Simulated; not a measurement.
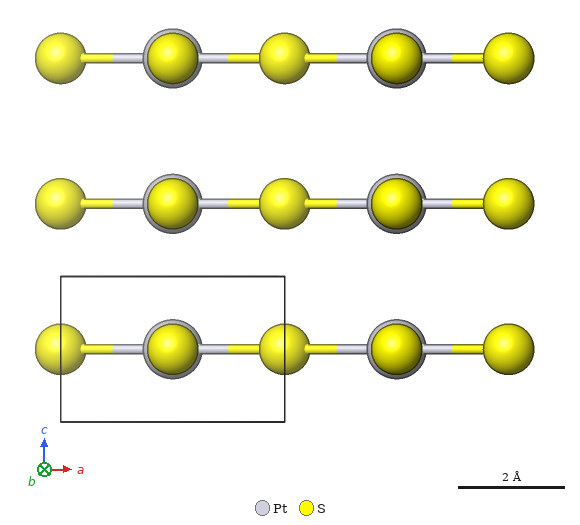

Starting structure of solid PtS2 (a generated structure, set up in Cmmm). A ball-and-stick model of the cell of the calculation, repeated 2 × 1 × 3 with one cell outlined, seen along the b axis.

The calculation used DFT PBE, scalar-relativistic, plane waves, PAW.

Input file:
```yaml
crystal:
  lattice:
    - [2.4869400116, -4.1408128375, 0.0]
    - [2.4869400116, 4.1408128375, 0.0]
    - [0.0, 0.0, 2.7685401087]
  atoms:
    - { symbol: Pt, position: [0.5, 0.5, 0.5] }
    - { symbol: S, position: [0.0, 0.5, 0.5] }
    - { symbol: S, position: [0.5, 0.0, 0.5] }
basis:
  ecutwfc: 420
kpoints:
  mp_grid: { grid: [12, 12, 16] }
hamiltonian:
  xc: pbe
scf:
  occupations: { method: gaussian, width: 0.1 }
output:
  forces: true
  stress: true
  eigenvalues: true
relax:
  adjacent_minimum: "off"
  f_tol: 0.01
  max_steps: 80
  cell: { stress_tol: 0.05 }
```

Launched with:
```bash
dft run input.yaml --threads 1 --pin off --max-ram 2560MiB --backend cpu --events-out ev --progress --plain --runs-dir out
```

### Where does the relaxation end?

After 5 accepted moves (6 points after the start) the energy has fallen by 7.8 meV per atom. All forces vanish by symmetry, so only the cell relaxes. The pressure goes from 0.10 to 0.01 GPa. The SCF was repeated once at an unchanged geometry on a basis and grid sized afresh for the cell, which shifted the energy by less than 0.05 meV per atom at most. The atoms keep their places relative to the cell (all moves are under 0.005 Å). Cell: a = b 4.830 → 4.843 Å (+0.3 %), c 2.769 → 2.692 Å (−2.8 %), γ 118.0° → 115.0°. Volume +0.4 %. Among the contacts that change: Pt1–Pt1 2.769 → 2.692 Å, Pt1–S2 2.415 → 2.422 Å. Bond angles that change, for instance: S2–Pt1–S3 62.0° → 65.0°, S2–Pt1–S3 118.0° → 115.0°. The space group stays Cmmm (No. 65).

Final geometry:

```
CELL_PARAMETERS angstrom
2.60165 -4.08535 0.00000
2.60165 4.08535 0.00000
0.00000 0.00000 2.69187
ATOMIC_POSITIONS crystal
Pt 0.50000 0.50000 0.50000
S 0.00000 0.50000 0.50000
S 0.50000 0.00000 0.50000
```

The end point in the same view:

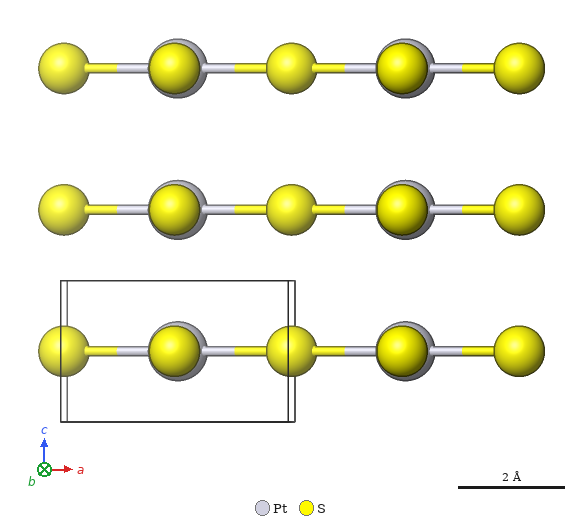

Limits of the set-up: without a dispersion correction the spacing of layers or molecules that only dispersion holds together is unreliable.

Run time: the PBE cell relaxation behind this (3 atoms in its input) needed 2.3 min on one thread of Arm Neoverse V2, with a peak memory of 0.61 GiB. The host was shared, and the program was a development build.
